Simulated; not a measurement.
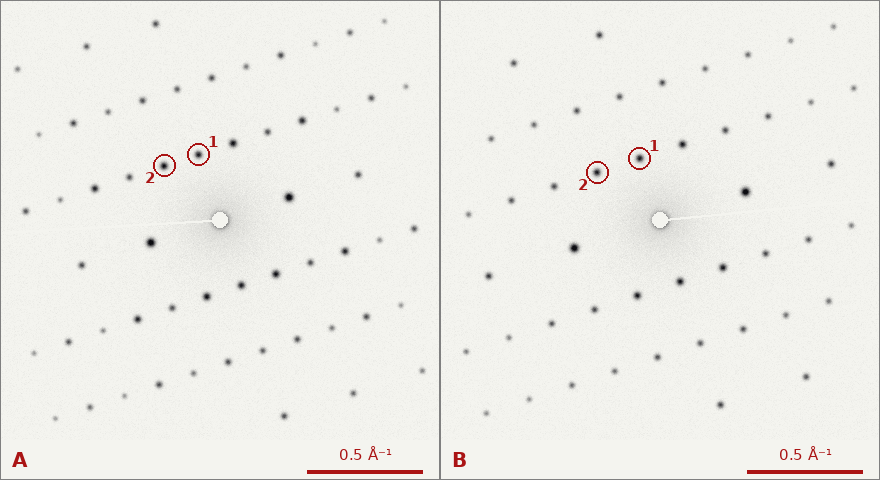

Kinematic electron diffraction patterns (120 kV, B = 0.5 Å², same scale) along [010] of the run's own cell, for the start and the end of one relaxation of GdN with the program, DFT PBE, scalar-relativistic, plane waves, PAW. k mesh 10×10×6. The start is a generated model structure, and the relaxation ends in the nearest stationary point of its symmetry, not necessarily the ground state. Spot 1 is -1 0 0 and spot 2 is -1 0 1 in both.

Start structure:

```yaml
crystal:
  lattice:
    - [3.83073, 0.00000, 0.00000]
    - [-1.91536, 3.31751, 0.00000]
    - [0.00000, 0.00000, 6.27385]
  atoms:
    - { symbol: Gd, position: [0.66667, 0.33333, 0.00000] }
    - { symbol: Gd, position: [0.33333, 0.66667, 0.50000] }
    - { symbol: N, position: [0.66667, 0.33333, 0.62520] }
    - { symbol: N, position: [0.33333, 0.66667, 0.12520] }
```

Which pattern belongs to the start structure, and which to the relaxed one?

Answer. A is the start: its cell gives d(1) = 3.318 Å, d(2) = 2.933 Å and an angle of 27.9°. B is the relaxed structure, with d(1) = 3.518 Å (+6.1 %), d(2) = 2.890 Å (-1.5 %) and 34.8°.

Name reflections whose intensity changes strongly on relaxation.

Answer. 1 0 3 goes from 36 to 13 % of the strongest spot.

What did the relaxation do to the structure and the energy?

Answer. The volume changed by -9.2 % to 18.10 Å³ an atom; with the mean shift removed, the atoms moved by up to 0.25 Å relative to the cell; the space group stayed P6_3mc (No. 186); the free energy fell by 71 meV an atom. Relaxed cell: a = 4.063 Å, b = 4.063 Å, c = 5.066 Å, α = 90.00°, β = 90.00°, γ = 120.00°.

Run time: the PBE cell relaxation behind this (4 atoms in its input) took 4 min (wall time) on 2 threads of Arm Neoverse V2, with a peak memory of 0.52 GiB. The command was `dft run input.yaml --threads 2 --pin off --max-ram 2662MiB --backend cpu --events-out ev --progress --plain --runs-dir out`. The host was shared with other jobs. The program was a development build.
